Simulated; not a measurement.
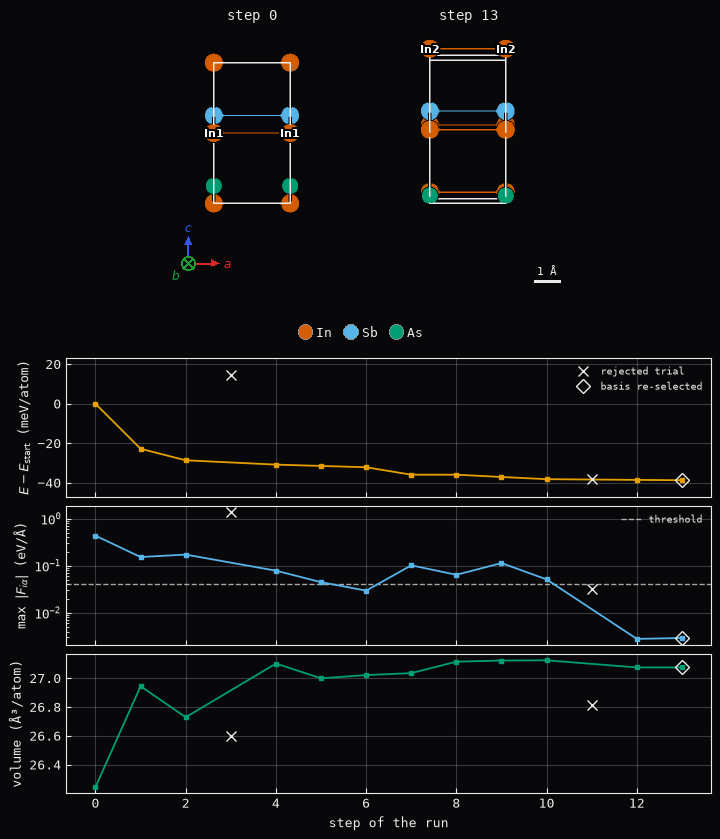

First and last geometry of a relaxation of a crystal of In$_{2}$SbAs (a generated structure, set up in Amm2) (coarse preliminary run), with the history of the run. Style: ball-and-stick. Shown: the cell of the calculation, along the b axis.

Method: DFT PBE, scalar-relativistic, plane waves, PAW. Settings: plane-wave cutoff 420 eV; k-point mesh 6 × 4 × 4; occupations gaussian; smearing width 0.1 eV; no spin polarisation; cell and atoms relaxed; force threshold 0.04 eV/Å; at most 70 steps.

Did the run converge, and what did it change?

It converged. The energy falls by 38.6 meV per atom in 10 accepted moves (13 points after the start). Largest force component: 0.44 eV/Å at the start, 0.0029 eV/Å at the end. Pressure: 0.99 GPa at the start and −0.06 GPa at the end. The line search rejected the trial steps at points 3, 11 of the run, counted from 0. At 1 point the geometry stayed and the basis and grid were re-selected for the new cell (energy shift of 0.2 meV per atom at most each time). The atom that moves furthest relative to the cell is the As atom (0.47 Å along [0 −1 −1]). Largest moves by element: As 0.47 Å, In 0.37 Å, Sb 0.01 Å. Cell: a 2.961 → 2.948 Å (−0.5 %), b = c 6.493 → 6.496 Å (0.0 %), α 122.8° → 119.5°. Volume +3.2 %. Among the contacts that change: As–Sb 3.110 → 3.742 Å, In–Sb 3.683 → 3.354 Å, In–Sb 2.954 → 3.265 Å, As–Sb 3.110 → 2.807 Å. Bond angles that change, for instance: In–As–In 149.5° → 117.4°, Sb–In–As 149.5° → 129.7°, In–As–Sb 105.3° → 121.3°. The space group stays Amm2 (No. 38). Cost: 4.4 min on 1 thread of Intel(R) Xeon(R) Processor @ 2.50GHz (Skylake/Cascade Lake), on a shared host, peak memory 0.44 GiB.
